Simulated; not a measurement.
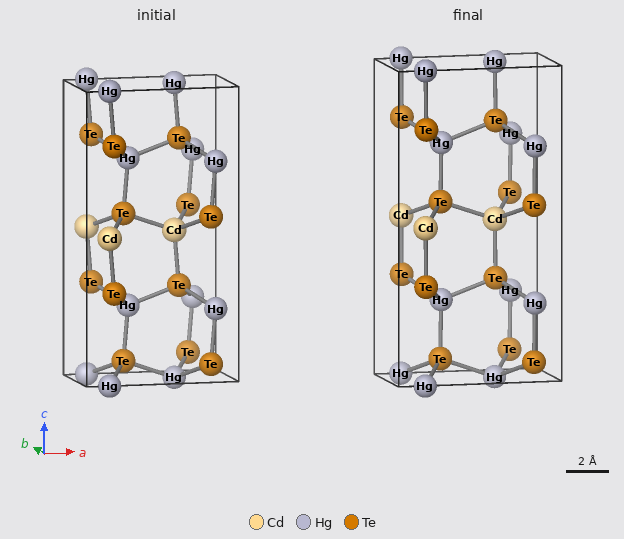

The structure of solid CdHg3Te4 (a generated structure, set up in Cm) (coarse preliminary run) before (left) and after (right) a relaxation, at one scale.

Style: ball-and-stick. Shown: the conventional cell (2 times the calculation's cell), slightly off an axis. Lengths and directions refer to the drawn axes.

Method: DFT PBE, scalar-relativistic, plane waves, PAW.

Input
```yaml
crystal:
  lattice:
    - [3.80254564, -2.22391768, 0.0]
    - [3.80254564, 2.22391768, 0.0]
    - [0.0, 0.0, 14.38978812]
  atoms:
    - { symbol: Cd, position: [0.151527, 0.151527, 0.50008649] }
    - { symbol: Hg, position: [0.151527, 0.151527, 8.649e-05] }
    - { symbol: Hg, position: [0.848473, 0.848473, 0.25008649] }
    - { symbol: Hg, position: [0.848473, 0.848473, 0.75008649] }
    - { symbol: Te, position: [0.81781, 0.81781, 0.06241351] }
    - { symbol: Te, position: [0.81781, 0.81781, 0.56241351] }
    - { symbol: Te, position: [0.18219, 0.18219, 0.31241351] }
    - { symbol: Te, position: [0.18219, 0.18219, 0.81241351] }
basis:
  ecutwfc: 420
kpoints:
  mp_grid: { grid: [4, 4, 2] }
hamiltonian:
  xc: pbe
scf:
  occupations: { method: gaussian, width: 0.1 }
  lower_state_search: "off"
output:
  forces: true
  stress: true
  eigenvalues: true
relax:
  adjacent_minimum: "off"
  f_tol: 0.04
  max_steps: 70
  cell: { stress_tol: 0.4 }
```

Run as
```bash
dft run input.yaml --threads 1 --pin off --max-ram 2560MiB --backend cpu --events-out ev --progress --plain --runs-dir out
```

Describe what moved and what it gained.

Over 3 accepted moves (4 points after the start) the energy falls by 1.394 eV per cell of the calculation. The largest force component goes from 0.19 to 0.013 eV/Å. Pressure: 10.41 GPa at the start and −0.03 GPa at the end. The SCF was repeated once at an unchanged geometry on a basis and grid sized afresh for the cell, which shifted the energy by 9.8 meV per cell of the calculation at most. The largest moves relative to the cell, 0.11 Å, are those of Te6 and Te7. Te7 goes roughly along −a. Largest moves by element: Te 0.11 Å, Cd 0.11 Å, Hg 0.10 Å. The drawn cell changes as follows: a 7.605 → 8.147 Å (+7.1 %), b 4.448 → 4.713 Å (+6.0 %), c 14.390 → 15.384 Å (+6.9 %); the volume changes by +21.4 %. Some distances before and after: Hg4–Te8 2.692 → 2.887 Å, Hg2–Te5 2.692 → 2.883 Å, Cd1–Te6 2.692 → 2.875 Å, Hg2–Te5 (another image) 2.711 → 2.891 Å. Among the angles between lasting bonds that change: Te6–Cd1–Te7 114.4° → 109.6°, Cd1–Te7–Hg3 104.5° → 109.2°, Hg2–Te8–Hg4 104.5° → 109.1°. The space group stays Cm (No. 8). Cost: 4.3 min on 1 thread of Intel(R) Xeon(R) Processor @ 2.50GHz (Skylake/Cascade Lake) (shared host), peak memory 0.68 GiB.
